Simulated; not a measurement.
Consider NbTe₈Mo₃.

```cif
data_structure
_symmetry_space_group_name_H-M 'P 1'
_symmetry_Int_Tables_number 1
_cell_length_a 3.5900
_cell_length_b 3.5900
_cell_length_c 29.9914
_cell_angle_alpha 90.000
_cell_angle_beta 90.000
_cell_angle_gamma 120.000
_cell_volume 334.75
loop_
_atom_site_label
_atom_site_type_symbol
_atom_site_fract_x
_atom_site_fract_y
_atom_site_fract_z
_atom_site_occupancy
Nb1 Nb 0.66667 0.33333 0.50000 1
Te1 Te 0.33333 0.66667 0.94011 1
Te2 Te 0.33333 0.66667 0.43728 1
Te3 Te 0.66667 0.33333 0.68902 1
Te4 Te 0.66667 0.33333 0.19121 1
Te5 Te 0.33333 0.66667 0.05989 1
Te6 Te 0.33333 0.66667 0.56272 1
Te7 Te 0.66667 0.33333 0.80879 1
Te8 Te 0.66667 0.33333 0.31098 1
Mo1 Mo 0.33333 0.66667 0.74889 1
Mo2 Mo 0.33333 0.66667 0.25111 1
Mo3 Mo 0.66667 0.33333 0.00000 1
```

Space group P-6m2; a structure generated by program, which may or may not match a known phase; the program warned that a starting moment wasn't kept; spin-polarised, but the moments vanished.

All numbers below come from DFT PBE, scalar-relativistic, plane waves, PAW.

**Predict the valence pseudo-density and electron localisation function between the atoms.**

Te–Mo (2.74 Å): ρ is about 0.44 e/Å³ halfway; the ELF peaks at about 0.65 in the valence shell of Te, 1.2 Å from its nucleus, and is about 0.55 at the midpoint.
Nb–Te (2.80 Å): ρ at the midpoint is about 0.4 e/Å³; the ELF is about 0.55 at the midpoint.

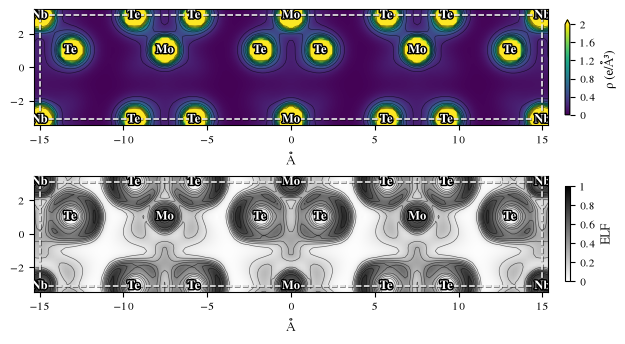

Computed valence pseudo-density and electron localisation function on the (110) plane of the conventional cell, in this order. 

The density is the valence pseudo-density of a PAW calculation; it isn't the true density close to the nuclei.

Cost: the PBE cell relaxation behind this (12 atoms in its input) took 6.2 min of wall time on 4 threads of Intel Xeon at 2.7 GHz, with a peak memory of 2.3 GiB. Launch command: `dft run input.yaml --threads 4 --pin off --max-ram 8192MiB --backend cpu --events-out ev --progress --plain --runs-dir out`. The host was shared with other jobs. The program was a development build.
